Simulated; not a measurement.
## CePt₂: one change and its effect

System: CePt₂ (Fd-3m, 6 atoms in the cell).
Method of run 1: DFT with r2SCAN, PAW plane waves, no spin polarisation.

The structure is a generated one, with these elements put on the sites of a known structure type; it need not be a known phase. Text and figures count atoms from 1; the logs count them from 0 in places.

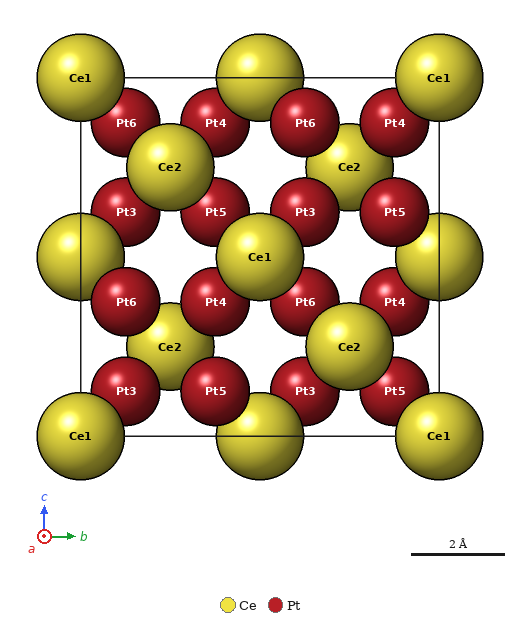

**Figure 1.** The structure (spheres-only view of the cell 4 times as large as that of the calculation, set on its symmetry axes, along the a axis; atoms are numbered from 1 in the order of the input).

The input, run 1:
```yaml
crystal:
  lattice:
    - [0.0, 3.885128, 3.885128]
    - [3.885128, 0.0, 3.885128]
    - [3.885128, 3.885128, 0.0]
  atoms:
    - { symbol: Ce, position: [0.0, 0.0, 0.0] }
    - { symbol: Ce, position: [0.25, 0.25, 0.25] }
    - { symbol: Pt, position: [0.625, 0.625, 0.625] }
    - { symbol: Pt, position: [0.125, 0.625, 0.625] }
    - { symbol: Pt, position: [0.625, 0.625, 0.125] }
    - { symbol: Pt, position: [0.625, 0.125, 0.625] }
  symmetry: { tolerance: 0.0003 }
kpoints:
  mp_grid: { grid: [4, 4, 4], shift: [0, 0, 0] }
magnetization:
  spin_polarized: false
scf:
  occupations: { method: fermi_dirac }
hamiltonian:
  pseudopotentials: { kind: paw }
  xc: r2scan
basis:
  ecutwfc: 500
output:
  forces: true
  stress: true
  eigenvalues: true
```

Launched with:
```bash
dft run input.yaml --threads 1 --pin off --max-ram 2560MiB --backend cpu --events-out ev --progress --plain --runs-dir out
```

Hardware: 1 thread of an x86-64 CPU, shared host.

Output, shortened to warnings, some set-up lines, iterations and results (run 1):
```
Basis set: ecut = 500 eV, 2975 PW (Γ), exchange–correlation on 180×180×180 points (64 copies of the dense FFT grid, shifted against one another)
Symmetry: 48 space group operations
k-points: 8 of 64
Initial density: superposition of atomic densities (chi_scale 0.1, normalization cell, long waves kept (reshape's long-wave potential 0.00 eV rms))
[...]
SCF iter   1: F=—  HF=-63344.527376 eV  |F-HF|=—  |Δ(HF+E_count)|=         —  Δρ=2.12e-1  dr2=8.06e1  dr2_τ=2.83e0  ethr=3.10e-3  ⟨swp⟩=5.0  Hψ=1686  notcnv=0
SCF iter   2: F=—  HF=-63333.196923 eV  |F-HF|=—  |Δ(HF+E_count)|=    1.13e1  Δρ=6.56e-2  dr2=2.11e0  dr2_τ=3.21e0  ethr=3.10e-3  ⟨swp⟩=3.0  Hψ=1245  notcnv=0
SCF iter   3: F=—  HF=-63332.917382 eV  |F-HF|=—  |Δ(HF+E_count)|=   2.80e-1  Δρ=3.49e-2  dr2=6.09e-1  dr2_τ=1.43e-1  ethr=2.20e-3  ⟨swp⟩=3.0  Hψ=881  notcnv=0  defer=2
SCF iter   4: F=—  HF=-63333.314346 eV  |F-HF|=—  |Δ(HF+E_count)|=   3.97e-1  Δρ=6.11e-3  dr2=2.42e-2  dr2_τ=7.87e-3  ethr=6.34e-4  ⟨swp⟩=2.0  Hψ=944  notcnv=0
SCF iter   5: F=—  HF=-63333.179453 eV  |F-HF|=—  |Δ(HF+E_count)|=   1.35e-1  Δρ=3.70e-3  dr2=2.88e-2  dr2_τ=1.13e-3  ethr=2.52e-5  ⟨swp⟩=2.0  Hψ=1021  notcnv=0
SCF iter   6: F=—  HF=-63333.013765 eV  |F-HF|=—  |Δ(HF+E_count)|=   1.66e-1  Δρ=1.06e-3  dr2=3.11e-3  dr2_τ=1.11e-4  ethr=2.52e-5  ⟨swp⟩=2.0  Hψ=944  notcnv=0
SCF iter   7: F=—  HF=-63332.992438 eV  |F-HF|=—  |Δ(HF+E_count)|=         —  Δρ=5.72e-4  dr2=2.24e-4  dr2_τ=1.98e-5  ethr=3.24e-6  ⟨swp⟩=2.0  Hψ=980  notcnv=0
SCF iter   8: F=—  HF=-63332.992763 eV  |F-HF|=—  |Δ(HF+E_count)|=         —  Δρ=2.05e-4  dr2=7.11e-5  dr2_τ=4.48e-6  ethr=2.33e-7  ⟨swp⟩=2.0  Hψ=831  notcnv=0
SCF iter   9: F=—  HF=-63332.992675 eV  |F-HF|=—  |Δ(HF+E_count)|=   8.79e-5  Δρ=1.27e-4  dr2=2.03e-5  dr2_τ=3.99e-6  ethr=7.41e-8  ⟨swp⟩=2.0  Hψ=830  notcnv=0
SCF iter  10: F=—  HF=-63332.992679 eV  |F-HF|=—  |Δ(HF+E_count)|=   3.70e-6  Δρ=7.55e-5  dr2=1.17e-5  dr2_τ=1.51e-6  ethr=2.11e-8  ⟨swp⟩=2.1  Hψ=828  notcnv=0
SCF iter  11: F=—  HF=-63332.992670 eV  |F-HF|=—  |Δ(HF+E_count)|=   9.36e-6  Δρ=8.78e-6  dr2=9.23e-8  dr2_τ=1.11e-8  ethr=1.22e-8  ⟨swp⟩=2.0  Hψ=811  notcnv=0
SCF iter  12: F=-63332.992670 eV  HF=-63332.992670 eV  |F-HF|=5.22e-8  |Δ(HF+E_count)|=   3.22e-8  Δρ=5.21e-6  dr2=5.61e-8  dr2_τ=7.13e-10  ethr=9.62e-11  ⟨swp⟩=3.1  Hψ=2065  …
SCF 1 converged in 12 iterations: F = -63332.992670 eV  dr2 = 5.61e-8
SCF converged after 12 iterations
Free energy (F): -63332.992670 eV
Harris-Foulkes:  -63332.992670 eV  (|F-HF|=5.22e-8)
Internal energy: -63332.570151 eV  (E = F + TS)
E sigma→0 (E₀):  -63332.781410 eV
Entropy (-TS):   -0.422519 eV (-70.420 meV/atom)
Fermi energy:    19.600503 eV
--- Per-component energies (eV) ---
  E_band       = -775.138061
  E_kinetic    = 3296.548843
  E_local      = -8659.178938  (includes V_loc(G=0)·N_el)
  E_nonlocal   = 711.195372
  E_hartree    = 3385.123017
  E_xc         = -1444.150525
  E_vxc        = -1914.254503  (∫ρ·V_xc dr)
  E_paw        = -48909.197728  (= ΣΔE_a)
  E_vpaw       = -1096.938319  (= ΣTr[D̂ρ^β])
  E_aug_tail   = 0.000638  (compensation charges beyond the density's cutoff)
  E_vtau       = 117.254302  (kinetic-family band-sum trace: ∫τ·v_τ [+ j·A + Jᵃ·Aᵃ] dr)
  E_ewald      = -11712.149606
  E_core_change = -0.761225  (= ΣΔE_core)
  E_smearing   = -0.422519  (= −TS)
  E_closure    = 0.000000  (closes the sum)
  Σ components = -63332.992670   (vs F -63332.992670, Δ=0.00e0)
--- Forces (eV/Å), atoms counted from 1 ---
  atom   1  Ce     0.00000000    -0.00000000     0.00000000
  atom   2  Ce    -0.00000000     0.00000000    -0.00000000
  atom   3  Pt     0.00000000    -0.00000000     0.00000000
  atom   4  Pt     0.00000000    -0.00000000     0.00000000
  atom   5  Pt     0.00000000     0.00000000     0.00000000
  atom   6  Pt     0.00000000     0.00000000     0.00000000
  max |Σ_I F_I| component: 2.78e-17 eV/Å
--- Stress (GPa, compression-positive) ---
       -3.234778       0.000000       0.000000
       -0.000000      -3.234778       0.000000
        0.000000      -0.000000      -3.234778
  P = ⅓ Tr σ = -3.2348 GPa (-32.348 kbar)
```

For run 2 the input was changed thus:
```diff
-  mp_grid: { grid: [4, 4, 4], shift: [0, 0, 0] }
+  mp_grid: { grid: [3, 3, 3], shift: [0, 0, 0] }
```

Predict how the results change.

The free energy of run 2 is 9.5 meV per atom lower, which measures how much it depends on this numerical setting. The pressure goes from −3.23 to −3.44 GPa. The SCF takes 14 iterations against 12. The irreducible k-points go from 8 to 4.

Output, shortened to warnings, some set-up lines, iterations and results (run 2):
```
Basis set: ecut = 500 eV, 2975 PW (Γ), exchange–correlation on 180×180×180 points (64 copies of the dense FFT grid, shifted against one another)
Symmetry: 48 space group operations
k-points: 4 of 27
Initial density: superposition of atomic densities (chi_scale 0.1, normalization cell, long waves kept (reshape's long-wave potential 0.00 eV rms))
[...]
SCF iter   1: F=—  HF=-63344.429691 eV  |F-HF|=—  |Δ(HF+E_count)|=         —  Δρ=2.12e-1  dr2=8.06e1  dr2_τ=2.83e0  ethr=3.10e-3  ⟨swp⟩=5.0  Hψ=844  notcnv=0
SCF iter   2: F=—  HF=-63333.229539 eV  |F-HF|=—  |Δ(HF+E_count)|=    1.12e1  Δρ=6.55e-2  dr2=2.14e0  dr2_τ=3.25e0  ethr=3.10e-3  ⟨swp⟩=3.0  Hψ=619  notcnv=0
SCF iter   3: F=—  HF=-63332.915030 eV  |F-HF|=—  |Δ(HF+E_count)|=   3.15e-1  Δρ=3.44e-2  dr2=5.92e-1  dr2_τ=1.51e-1  ethr=2.23e-3  ⟨swp⟩=3.2  Hψ=445  notcnv=0
SCF iter   4: F=—  HF=-63333.364748 eV  |F-HF|=—  |Δ(HF+E_count)|=   4.50e-1  Δρ=6.60e-3  dr2=2.43e-2  dr2_τ=9.01e-3  ethr=6.16e-4  ⟨swp⟩=2.2  Hψ=473  notcnv=0
SCF iter   5: F=—  HF=-63333.223399 eV  |F-HF|=—  |Δ(HF+E_count)|=   1.41e-1  Δρ=3.66e-3  dr2=2.15e-2  dr2_τ=1.24e-3  ethr=2.53e-5  ⟨swp⟩=2.0  Hψ=520  notcnv=0
[... 5 lines ...]
SCF iter  11: F=—  HF=-63333.049739 eV  |F-HF|=—  |Δ(HF+E_count)|=   5.37e-5  Δρ=1.40e-5  dr2=1.24e-7  dr2_τ=2.50e-8  ethr=1.25e-8  ⟨swp⟩=2.0  Hψ=451  notcnv=0
SCF iter  12: F=—  HF=-63333.049736 eV  |F-HF|=—  |Δ(HF+E_count)|=   2.15e-6  Δρ=2.72e-6  dr2=6.38e-9  dr2_τ=9.55e-10  ethr=1.29e-10  ⟨swp⟩=2.5  Hψ=499  notcnv=0
SCF iter  13: F=—  HF=-63333.049736 eV  |F-HF|=—  |Δ(HF+E_count)|=   3.35e-8  Δρ=1.32e-6  dr2=2.86e-9  dr2_τ=5.57e-11  ethr=6.65e-12  ⟨swp⟩=2.0  Hψ=486  notcnv=0
SCF iter  14: F=-63333.049736 eV  HF=-63333.049736 eV  |F-HF|=2.20e-8  |Δ(HF+E_count)|=   3.51e-8  Δρ=3.70e-6  dr2=2.27e-8  dr2_τ=2.52e-10  ethr=2.97e-12  ⟨swp⟩=2.0  Hψ=809  …
SCF 1 converged in 14 iterations: F = -63333.049736 eV  dr2 = 2.27e-8
SCF converged after 14 iterations
Free energy (F): -63333.049736 eV
Harris-Foulkes:  -63333.049736 eV  (|F-HF|=2.20e-8)
Internal energy: -63332.614892 eV  (E = F + TS)
E sigma→0 (E₀):  -63332.832314 eV
Entropy (-TS):   -0.434844 eV (-72.474 meV/atom)
Fermi energy:    19.658030 eV
--- Per-component energies (eV) ---
  E_band       = -774.215345
  E_kinetic    = 3296.237579
  E_local      = -8660.843222  (includes V_loc(G=0)·N_el)
  E_nonlocal   = 712.495144
  E_hartree    = 3386.047170
  E_xc         = -1443.879695
  E_vxc        = -1913.893173  (∫ρ·V_xc dr)
  E_paw        = -48909.761675  (= ΣΔE_a)
  E_vpaw       = -1097.554242  (= ΣTr[D̂ρ^β])
  E_aug_tail   = 0.000638  (compensation charges beyond the density's cutoff)
  E_vtau       = 117.241379  (kinetic-family band-sum trace: ∫τ·v_τ [+ j·A + Jᵃ·Aᵃ] dr)
  E_ewald      = -11712.149606
  E_core_change = -0.761225  (= ΣΔE_core)
  E_smearing   = -0.434844  (= −TS)
  E_closure    = 0.000000  (closes the sum)
  Σ components = -63333.049736   (vs F -63333.049736, Δ=0.00e0)
--- Forces (eV/Å), atoms counted from 1 ---
  atom   1  Ce     0.00000000    -0.00000000    -0.00000000
  atom   2  Ce     0.00000000    -0.00000000    -0.00000000
  atom   3  Pt     0.00000000    -0.00000000    -0.00000000
  atom   4  Pt     0.00000000    -0.00000000     0.00000000
  atom   5  Pt     0.00000000    -0.00000000     0.00000000
  atom   6  Pt     0.00000000    -0.00000000     0.00000000
  max |Σ_I F_I| component: 4.63e-17 eV/Å
--- Stress (GPa, compression-positive) ---
       -3.441890      -0.000000       0.000000
       -0.000000      -3.441890       0.000000
        0.000000      -0.000000      -3.441890
  P = ⅓ Tr σ = -3.4419 GPa (-34.419 kbar)
```

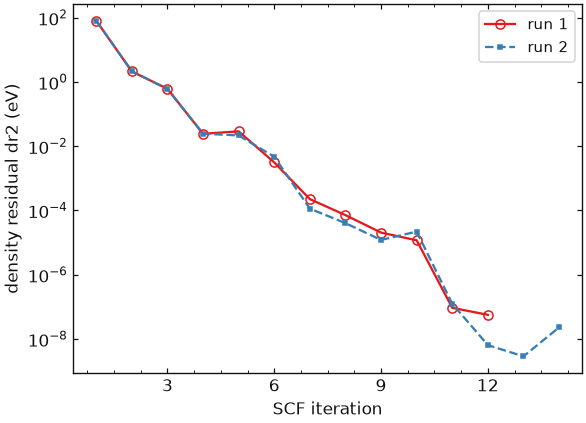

**Figure 2.** Convergence of the two runs: density residual dr2 against the SCF iteration. Run 1 takes 12 iterations in all, and run 2 takes 14.

The two runs side by side:

```tsv
quantity	run 1	run 2
outcome	converged	converged
free energy per atom (eV)	−10555.4988	−10555.5083
energy per atom, smearing taken to zero (eV)	−10555.4636	−10555.4721
pressure (GPa)	−3.23	−3.44
largest force (eV/Å)	0.000	0.000
SCF iterations	12	14
irreducible k-points	8	4
plane waves at Γ	2975	2975
wall time (shared host)	16 s	10 s
```

For both runs: The f shell of Ce is treated without spin polarisation, U or localised f states, so volume, moduli and energies can differ much from those of the real material. Spin–orbit coupling is left out, which matters for Pt. For run 2: These settings are looser than, or depart from, a standard set-up, so the numbers are not reference values for this system.
